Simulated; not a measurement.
# Si$_{31}$C$_{31}$ (charge −2): geometry relaxation (part 3 of 3)

Continued. System: Si$_{31}$C$_{31}$ (defect cell, 62 atoms in the cell, total charge −2). Method: DFT, PBEsol, PAW, plane waves; cutoff 420 eV, 1×1×1 k-mesh, Fermi–Dirac smearing of 0.01 eV.

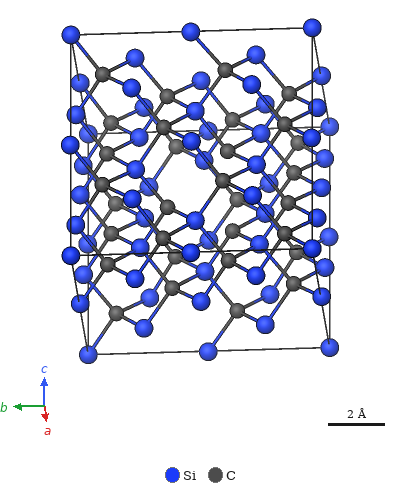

The starting structure (ball-and-stick view of the cell of the calculation, seen at an oblique angle).

Output, continued
```
  k-point 0 ↑: bands = ["-6.1540", "-5.3991", "-5.3984", "-5.2222", "-4.6241", "-4.6235", "-4.3546", "-3.8636", "-3.8631", "-3.7775", "-3.6446", "-3.2507", "-3.2503", "-3.2004", "-3.1795", "-3.1790", "-2.9767", "-2.6960", "-2.6957", "-2.3130", "-2.1919", "-2.1916", "-1.9601", "-1.9598", "-1.8519", "-1.6644", "-1.6526", "-1.6522", "-1.2344", "-1.2214", "-1.2206", "0.8105", "0.9185", "0.9186", "1.0478", "1.4563", "1.4570", "1.6690", "1.6985", "1.6990",
      "1.7771", "1.8639", "1.8642", "1.8695", "1.9706", "1.9707", "1.9990", "2.3721", "2.4013", "2.4016", "2.7166", "2.7169", "3.1458", "3.5249", "3.7675", "3.7676", "3.8305", "3.8308", "3.8560", "3.8573", "3.9487", "3.9492", "4.0878", "4.0882", "4.2350", "4.5570", "4.5572", "4.7484", "4.8849", "4.8853", "4.9594", "5.2668", "5.3255", "5.3285", "5.3286", "5.3579", "5.3581", "5.4866", "5.4870", "5.5110",
      "5.6996", "5.6997", "5.7636", "5.8618", "5.8620", "5.9932", "6.0306", "6.2439", "6.2442", "6.4637", "6.4640", "6.5724", "6.6032", "6.6129", "6.6132", "6.7522", "6.7527", "6.7878", "6.8404", "6.8406", "6.9359", "6.9787", "6.9791", "7.0444", "7.1784", "7.2433", "7.2437", "7.3247", "7.3249", "7.4958", "7.6541", "7.7240", "7.8488", "7.8492", "7.8930", "7.9634", "7.9637", "8.0940", "8.0943", "8.3717",
      "8.5331", "8.5335", "9.0892", "10.4068", "10.4078", "11.0931", "11.0978", "11.3468", "11.3482", "11.3499", "12.3891", "12.5650", "12.5654", "13.0309", "13.1631", "13.1964", "13.1966", "13.3802", "13.3814", "13.4607", "13.5013", "13.5017", "14.0594", "14.1591", "14.1725", "14.1731", "14.3015", "14.3023", "14.3408", "14.4119", "14.4122", "14.4156", "14.5834", "14.5835", "14.7176", "14.7526", "14.7532", "15.0226", "15.1440", "15.3174",
      "15.3178", "15.5792", "15.5794", "15.6268", "15.7207", "16.0725", "16.0727", "16.1163", "16.3421", "16.3505", "16.3509", "16.3597", "16.4060", "16.4061", "16.4416", "16.4520", "16.4524", "16.6243", "16.6248", "16.6577", "16.6582", "16.7925", "16.7935", "16.7936", "16.8002", "16.9309", "16.9816", "16.9820"]
  k-point 0 ↓: bands = ["-6.1540", "-5.3991", "-5.3984", "-5.2222", "-4.6241", "-4.6235", "-4.3546", "-3.8636", "-3.8631", "-3.7775", "-3.6446", "-3.2507", "-3.2503", "-3.2004", "-3.1795", "-3.1790", "-2.9767", "-2.6960", "-2.6957", "-2.3130", "-2.1919", "-2.1916", "-1.9601", "-1.9598", "-1.8519", "-1.6644", "-1.6526", "-1.6522", "-1.2344", "-1.2214", "-1.2206", "0.8105", "0.9185", "0.9186", "1.0478", "1.4563", "1.4570", "1.6690", "1.6985", "1.6990",
      "1.7771", "1.8639", "1.8642", "1.8695", "1.9706", "1.9707", "1.9990", "2.3721", "2.4013", "2.4016", "2.7166", "2.7169", "3.1458", "3.5249", "3.7675", "3.7676", "3.8305", "3.8308", "3.8560", "3.8573", "3.9487", "3.9492", "4.0878", "4.0882", "4.2350", "4.5570", "4.5572", "4.7484", "4.8849", "4.8853", "4.9594", "5.2668", "5.3255", "5.3285", "5.3286", "5.3579", "5.3581", "5.4866", "5.4870", "5.5110",
      "5.6996", "5.6997", "5.7636", "5.8618", "5.8620", "5.9932", "6.0306", "6.2439", "6.2442", "6.4637", "6.4640", "6.5724", "6.6032", "6.6129", "6.6132", "6.7522", "6.7527", "6.7878", "6.8404", "6.8406", "6.9359", "6.9787", "6.9791", "7.0444", "7.1784", "7.2433", "7.2437", "7.3247", "7.3249", "7.4958", "7.6541", "7.7240", "7.8488", "7.8492", "7.8930", "7.9634", "7.9637", "8.0940", "8.0943", "8.3717",
      "8.5331", "8.5335", "9.0892", "10.4068", "10.4078", "11.0931", "11.0978", "11.3468", "11.3482", "11.3499", "12.3891", "12.5650", "12.5654", "13.0309", "13.1631", "13.1964", "13.1966", "13.3802", "13.3814", "13.4607", "13.5013", "13.5017", "14.0594", "14.1591", "14.1725", "14.1731", "14.3015", "14.3023", "14.3408", "14.4119", "14.4122", "14.4156", "14.5834", "14.5835", "14.7176", "14.7526", "14.7532", "15.0226", "15.1440", "15.3174",
      "15.3178", "15.5792", "15.5794", "15.6268", "15.7207", "16.0725", "16.0727", "16.1163", "16.3421", "16.3505", "16.3509", "16.3597", "16.4060", "16.4061", "16.4416", "16.4520", "16.4524", "16.6243", "16.6248", "16.6577", "16.6582", "16.7925", "16.7935", "16.7936", "16.8002", "16.9309", "16.9816", "16.9820"]
--- Relaxed structure (5 steps of the walk, 5 accepted, 0 SCFs on fresh bases) ---
  F+E_penalty+E_count = -26901.86158677 eV   max|allowed force component| = 1.463e-2 eV/Å
  atoms:
    - { symbol: Si, position: [0.0010679239976593541, 1.0002800455791252, 0.0007492427682965457] }
    - { symbol: Si, position: [-7.286752117153112e-6, -0.0007696214085718978, 0.49960020414383] }
    - { symbol: Si, position: [-3.812301992025182e-5, 0.49915004972442567, 0.9996428142689947] }
    - { symbol: Si, position: [0.002405224332262006, 0.4995761717395256, 0.5000568453347201] }
    - { symbol: Si, position: [0.4999094443151517, 0.9992289345114456, -0.00031979914864224414] }
    - { symbol: Si, position: [0.5004054247062963, 1.0015839252153809, 0.5000901167124708] }
    - { symbol: Si, position: [0.5003733483839514, 0.49959825499300337, 0.0020899941934301664] }
    - { symbol: Si, position: [0.2515457973984486, 0.25077950072257693, 1.0000979950906252] }
    - { symbol: Si, position: [0.2552359257980587, 0.2544338466245482, 0.5038528839020328] }
    - { symbol: Si, position: [0.25129934872168685, 0.7502560100847879, 0.001174373331078928] }
    - { symbol: Si, position: [0.25416178857486166, 0.7446386278491621, 0.4955909533488488] }
    - { symbol: Si, position: [0.751055110863231, 0.2505483316231206, 1.0011179308082878] }
    - { symbol: Si, position: [0.7453769069298886, 0.25346608060932196, 0.4956210148253839] }
    - { symbol: Si, position: [0.7498241329386649, 0.7490457680631808, 1.001653141949219] }
    - { symbol: Si, position: [0.7513157263738232, 0.7503913774336801, 0.5003679696004185] }
    - { symbol: Si, position: [0.25156933156355366, 0.9996401707631988, 0.2512569715020531] }
    - { symbol: Si, position: [0.2512974061948329, 1.0006894835454616, 0.7507445290407292] }
    - { symbol: Si, position: [0.2551968760982866, 0.5033534126356844, 0.25489041767582793] }
    - { symbol: Si, position: [0.2541997189512704, 0.4951480208084307, 0.7450641901679378] }
    - { symbol: Si, position: [0.7510661326251227, 0.0006948028972069435, 0.2509787707538337] }
    - { symbol: Si, position: [0.7497976973586793, 0.001182688496083079, 0.7494993048710332] }
    - { symbol: Si, position: [0.7453774657292402, 0.4951494303499273, 0.2538819546582614] }
    - { symbol: Si, position: [0.7510624451351975, 0.5001156185453861, 0.7507321210470024] }
    - { symbol: Si, position: [0.000416844377708711, 0.2507908400472959, 0.2512524849279533] }
    - { symbol: Si, position: [1.001431179841563, 0.250539226461066, 0.750754263675653] }
    - { symbol: Si, position: [0.001488511377679156, 0.7502817186586516, 0.25095410008351] }
    - { symbol: Si, position: [1.001973802404098, 0.7490210642391498, 0.7494975188778259] }
    - { symbol: Si, position: [0.5041777001562489, 0.2544067430508872, 0.2548869513792184] }
    - { symbol: Si, position: [0.4959304458082577, 0.25345936435630173, 0.7450711914323404] }
    - { symbol: Si, position: [0.4959182529757128, 0.7446018734051859, 0.2538841407082449] }
    - { symbol: Si, position: [0.5007273758658887, 0.7503489225477402, 0.7509902539416378] }
    - { symbol: C, position: [0.12605735741775898, 0.12527384774920045, 0.12574222010739983] }
    - { symbol: C, position: [0.12377937690035731, 0.12300010806679298, 0.6239898911648976] }
    - { symbol: C, position: [0.12376610954581779, 0.6235042064633132, 0.1234468827293519] }
    - { symbol: C, position: [0.12605105037313527, 0.6251759554442665, 0.6256336192150028] }
    - { symbol: C, position: [0.624309326745417, 0.1229946972654278, 0.12345636859664252] }
    - { symbol: C, position: [0.6259563221583776, 0.12527365405807436, 0.6256506033819894] }
    - { symbol: C, position: [0.6259562268233839, 0.6251861815321547, 0.12573479252810638] }
    - { symbol: C, position: [0.3759605420264792, 0.37516743753201603, 0.1255652297041081] }
    - { symbol: C, position: [0.3689412671752841, 0.3681691340157639, 0.6333635705590465] }
    - { symbol: C, position: [0.37718435844491727, 0.8759848187264032, 0.12407235807717383] }
    - { symbol: C, position: [0.3773175410665326, 0.8733400938804337, 0.6239801341208085] }
    - { symbol: C, position: [0.8767466143472059, 0.3763948301070568, 0.12405259654303762] }
    - { symbol: C, position: [0.8741678881474492, 0.3765363921012797, 0.6239705201778176] }
    - { symbol: C, position: [0.8756657481320461, 0.8748915545618642, 0.12547103471445306] }
    - { symbol: C, position: [0.8744899642892984, 0.8737156152371188, 0.6263959082423814] }
    - { symbol: C, position: [0.37598417013463675, 0.1250735408103199, 0.3756612639037654] }
    - { symbol: C, position: [0.37716820718134647, 0.12360281737454132, 0.8764308904294332] }
    - { symbol: C, position: [0.368856337081212, 0.6329432332306967, 0.36856996626691124] }
    - { symbol: C, position: [0.3772430110403298, 0.6234765962923123, 0.873910428052359] }
    - { symbol: C, position: [0.8767313095014859, 0.12360689160753091, 0.37685937911458506] }
    - { symbol: C, position: [0.8756666065025996, 0.12498730378669064, 0.8753515177018389] }
    - { symbol: C, position: [0.8742388257690451, 0.6234749702650013, 0.37692994897530924] }
    - { symbol: C, position: [0.8744589850022224, 0.6259370219276086, 0.8741519008465842] }
    - { symbol: C, position: [0.12589733892011504, 0.3751584225385106, 0.3756472812614631] }
    - { symbol: C, position: [0.1243632346025225, 0.3764005286257721, 0.876425054044623] }
    - { symbol: C, position: [0.12435802055539479, 0.876004933170055, 0.3768584771939877] }
    - { symbol: C, position: [0.12580186787781686, 0.8748726810756955, 0.8753558099180676] }
    - { symbol: C, position: [0.6336570147291719, 0.3681619109608795, 0.3686099336281858] }
    - { symbol: C, position: [0.624302909320462, 0.37653258506232284, 0.8738535850353217] }
    - { symbol: C, position: [0.6243175957788061, 0.8733526790996755, 0.3769917550355267] }
    - { symbol: C, position: [0.6266859923840855, 0.8737206732588525, 0.8741802328577637] }
--- Löwdin populations: 62 sites ---
  site symbol       q [e]    m [muB]
     0     Si      2.9854     0.0000
     1     Si      2.9757     0.0000
     2     Si      2.9758     0.0000
     3     Si      2.9760    -0.0000
     4     Si      2.9757     0.0000
     5     Si      2.9761     0.0000
     6     Si      2.9760    -0.0000
     7     Si      2.9877     0.0000
     8     Si      2.9695     0.0000
     9     Si      2.9957     0.0000
    10     Si      2.9740    -0.0000
    11     Si      2.9958    -0.0000
    12     Si      2.9741     0.0000
    13     Si      2.9817     0.0000
    14     Si      3.1879     0.0000
    15     Si      2.9876    -0.0000
    16     Si      2.9959     0.0000
    17     Si      2.9694     0.0000
    18     Si      2.9739     0.0000
    19     Si      2.9957     0.0000
    20     Si      2.9816     0.0000
    21     Si      2.9740     0.0000
    22     Si      3.1897    -0.0000
    23     Si      2.9877     0.0000
    24     Si      2.9958    -0.0000
    25     Si      2.9957     0.0000
    26     Si      2.9817     0.0000
    27     Si      2.9695     0.0000
    28     Si      2.9741     0.0000
    29     Si      2.9740     0.0000
    30     Si      3.1882     0.0000
    31      C      4.9704     0.0000
    32      C      4.9693     0.0000
    33      C      4.9694    -0.0000
    34      C      4.9807    -0.0000
    35      C      4.9693     0.0000
    36      C      4.9807    -0.0000
    37      C      4.9807    -0.0000
    38      C      4.9731     0.0000
    39      C      5.0472    -0.0000
    40      C      4.9875     0.0000
    41      C      4.9452     0.0000
    42      C      4.9874    -0.0000
    43      C      4.9453     0.0000
    44      C      4.9745    -0.0000
    45      C      4.9731     0.0000
    46      C      4.9731    -0.0000
    47      C      4.9874     0.0000
    48      C      5.0474     0.0000
    49      C      4.9456    -0.0000
    50      C      4.9874     0.0000
    51      C      4.9745    -0.0000
    52      C      4.9455    -0.0000
    53      C      4.9731    -0.0000
    54      C      4.9732    -0.0000
    55      C      4.9874    -0.0000
    56      C      4.9875     0.0000
    57      C      4.9744    -0.0000
    58      C      5.0472    -0.0000
    59      C      4.9453     0.0000
    60      C      4.9453     0.0000
    61      C      4.9731     0.0000
  spilling = 0.010548 (of n_electrons = 250.000000)
```

Summary

| quantity | value |
| --- | --- |
| outcome | converged |
| electrons treated | 250 |
| free energy | −26901.8616 eV |
| Fermi energy | 10.751 eV |
| largest force (length of the vector) at the end | 0.019 eV/Å |
| hardware | 7 CPU threads, shared host |
| wall time | 58 s (CPU time 6.5 min) |
| peak memory | 1.8 GiB |

Remarks

Warnings of the run: starting moments were lost or changed. The k-point mesh may be coarse for a cell of this size, so the results may not be converged.
